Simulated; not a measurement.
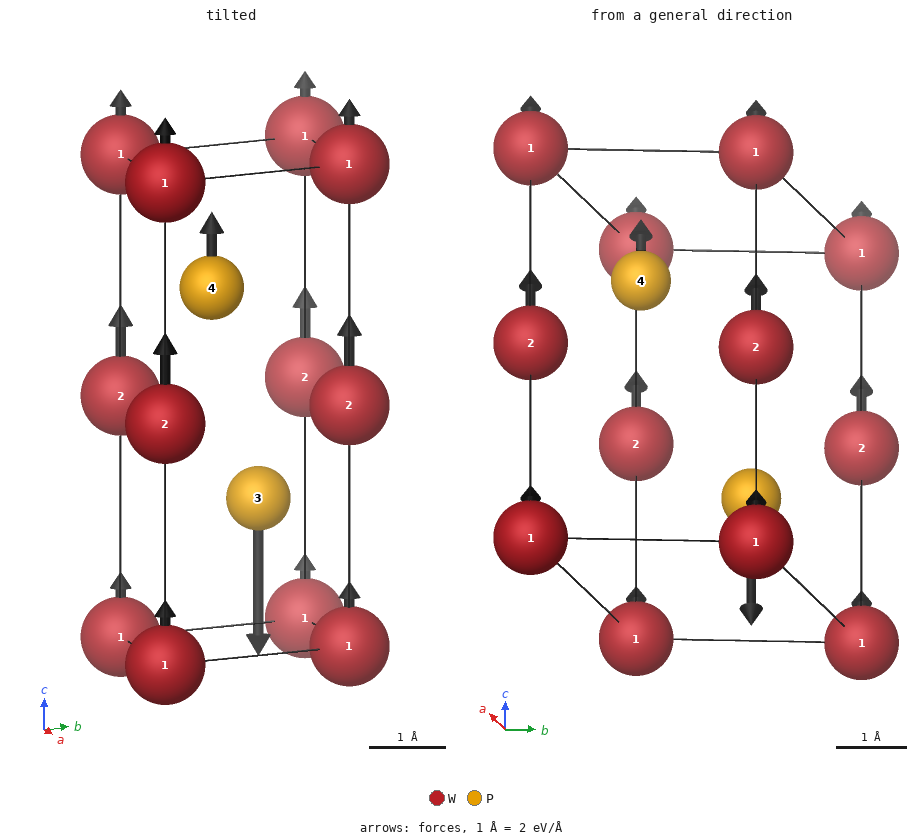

Structure drawing (spheres-only), viewed slightly off an axis and from a general direction. Atoms at the boundary of the simulation cell (the box) are drawn once for each face, edge or corner they touch. The arrows are the computed forces on the atoms.

System: PW. Electronic-structure method: DFT PBE, scalar-relativistic, plane waves, PAW. Parameters: a kinetic-energy cutoff of 420 eV, Brillouin-zone sampling on a 10×10×8 mesh, Gaussian smearing of 0.05 eV, no spin polarisation.

### Is this an equilibrium geometry?

No. The atoms still feel forces of up to about 3.4 eV/Å, far above a usual threshold of 0.01 to 0.03 eV/Å.

### Which atom feels the largest force?

P3, about 3.4 eV/Å.

Provenance: a structure type filled with these elements by a generator (whether the compound takes this form wasn't checked). The cell was then strained or its atoms displaced on purpose. The program was used for an electronic-structure calculation on it.

Cost: the PBE single point behind this (4 atoms in its input) took 9.6 s on 2 threads (processor not recorded). The program was a development build.
